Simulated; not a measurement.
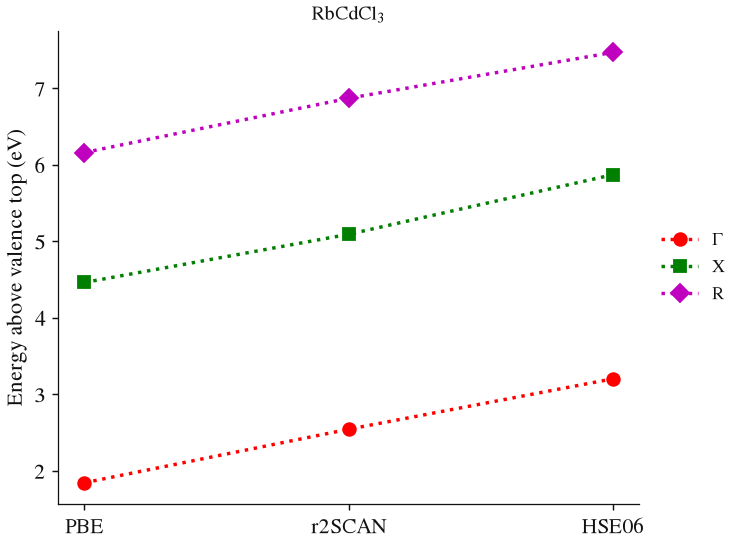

Lowest conduction level at each named k point, counted from the valence-band top at R, by several methods on one cell of cubic perovskite-type RbCdCl₃, space group Pm-3m, 5 atoms in the cell, relaxed with r2SCAN; cubic a = 5.212 Å. All runs are without spin-orbit coupling and carry no moments.

Q: Does HSE06 shift these levels rigidly from PBE?

A: The shifts are +1.36 eV at Γ, +1.41 eV at X and +1.31 eV at R, and at points that aren't plotted +1.61 eV (M): over the named points that both runs hold, a spread of 0.30 eV on a mean of 1.42 eV, so one shift describes them only roughly.

Q: How do the methods rank at Γ?

A: From low to high: PBE 1.84, r2SCAN 2.54, HSE06 3.20 eV.

Q: Do the methods agree on which of these conduction levels is lowest?

A: Yes: all put it at Γ.

```
method  program  Γ (eV)  X (eV)  R (eV)
   PBE  unnamed    1.84    4.46    6.16
r2SCAN  unnamed    2.54    5.09    6.87
 HSE06  unnamed    3.20    5.87    7.47
```

Settings. PBE: built-in PAW set, 6×6×6 k mesh, 420 eV cutoff, Fermi-Dirac smearing of 0.02 eV. r2SCAN: built-in PAW set, 6×6×6 k mesh, 500 eV cutoff, fixed occupations. HSE06: built-in PAW set, 4×4×4 k mesh, 420 eV cutoff, fixed occupations.

The cell was built by a generator and needn't be a form met in nature. LDA, GGA and most meta-GGA functionals understate gaps. r2SCAN and HSE06: the PAW data sets were made with another functional. HSE06: the k mesh is thin for exact exchange.

Wall times with 5 atoms in the input: PBE single point, 9.4 s; r2SCAN single point, 20 s; HSE06 single point, 5.5 min. They ran on 4 threads of Intel Xeon at 2.5 GHz (Skylake/Cascade Lake). Launch command: `dft run input.yaml --threads 4 --pin off --max-ram 4608MiB --backend cpu --events-out ev --progress --plain --runs-dir out`. The times give a sense of scale, and aren't a controlled comparison. The hosts were shared, and the program was a development build.
